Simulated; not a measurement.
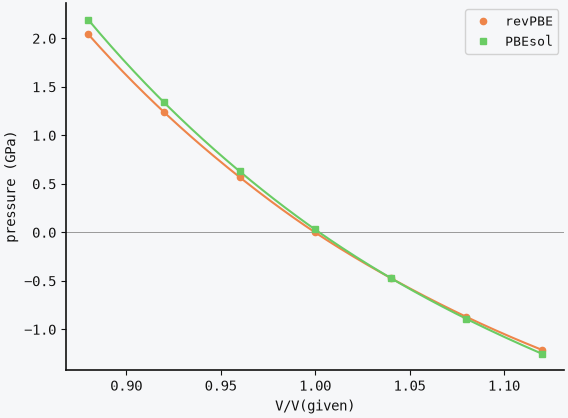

The plot gives the computed pressure against V/V(given), with one curve for each functional, for Li (space group P6_3/mmc).

Method: plane-wave DFT, scalar-relativistic PAW made under PBE with cores redone for the functional, no dispersion; the given relaxed cell is scaled uniformly, energy at zero smearing counts from the unscaled cell, pressure at the given Fermi-Dirac smearing is positive in compression. All runs: no spin polarisation.

wave cutoff 420 eV; smearing width 0.1 eV; k mesh 13×13×4.

V(given) differs: revPBE 21.13 Å³/atom, PBEsol 20.18 Å³/atom.

The numbers behind the figure:

revPBE:
```csv
V/V(given),pressure (GPa)
0.88,2.04
0.92,1.24
0.96,0.57
1.00,0.00
1.04,-0.47
1.08,-0.87
1.12,-1.21
```

PBEsol:
```csv
V/V(given),pressure (GPa)
0.88,2.19
0.92,1.34
0.96,0.63
1.00,0.03
1.04,-0.47
1.08,-0.89
1.12,-1.25
```

Time and hardware: 14 timed runs behind this (inputs of 4 atoms) took 1.1 to 2.3 s of wall time each (median 1.4 s), on 2 threads of Arm Neoverse V1. The hosts were shared, and the program was a development build.
